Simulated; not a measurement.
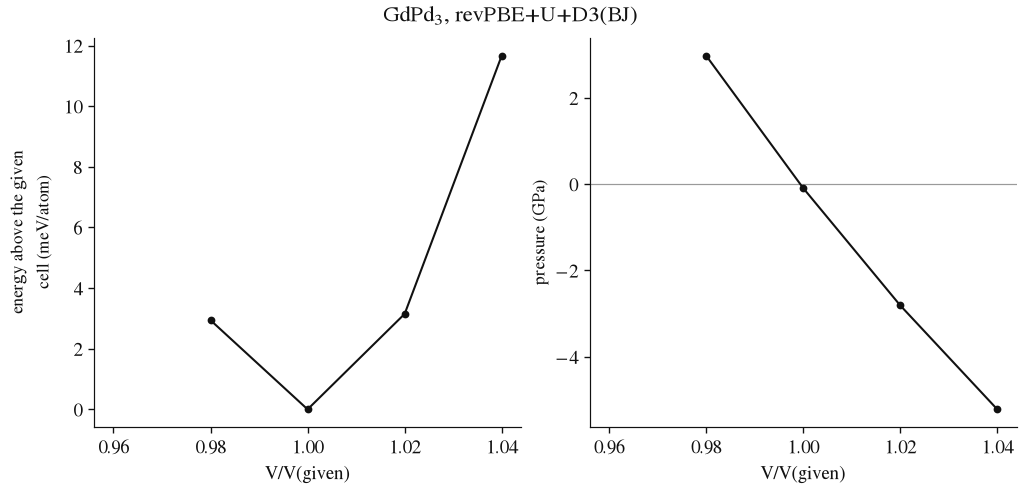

The picture above shows the energy above the given cell and pressure against V/V(given) for GdPd₃, space group Pm-3m (No. 221) (cell built by us, not taken from a database).

Cell as given: a = 4.066 Å, b = 4.066 Å, c = 4.066 Å, α = 90.00°, β = 90.00°, γ = 90.00°; 4 atoms.

Computed with an electronic-structure code: plane-wave density functional theory, PAW datasets, Gaussian smearing 0.05 eV: equation of state, the given zero-pressure cell scaled in volume with shape and atoms relaxed (as far as symmetry leaves them free). Level: revPBE with D3(BJ), collinear spin. Hubbard U_eff: Gd 6 eV. The state reached is ferromagnetic.

- exact exchange fraction: 0
- fraction rule: fixed
- exchange screening: 0 1/Å
- wave cutoff: 420 eV
- k mesh: 8×8×8

V(given) is 16.80 Å³/atom.

The point at V/V(given) 0.96 is left out of the plot. What does the calculation give there?

```
V/V(given)  energy above the given cell (meV/atom)  pressure (GPa)
      0.96                                   12.73            6.43
```

Limits of the calculation: filled bands differ between k-points; no spin-orbit coupling, which matters for these elements; state of the open shells carried from another run.

Timing: 5 of the runs behind this (inputs of 4 atoms) took 5.7 to 6.6 s of wall time each (median 6.2 s), on 4 threads of Arm Neoverse V2. Launch command: `dft run input.yaml --threads 4 --pin off --max-ram 6144MiB --backend cpu --events-out ev --progress --plain --runs-dir out`. The hosts were shared, and the program was a development build.
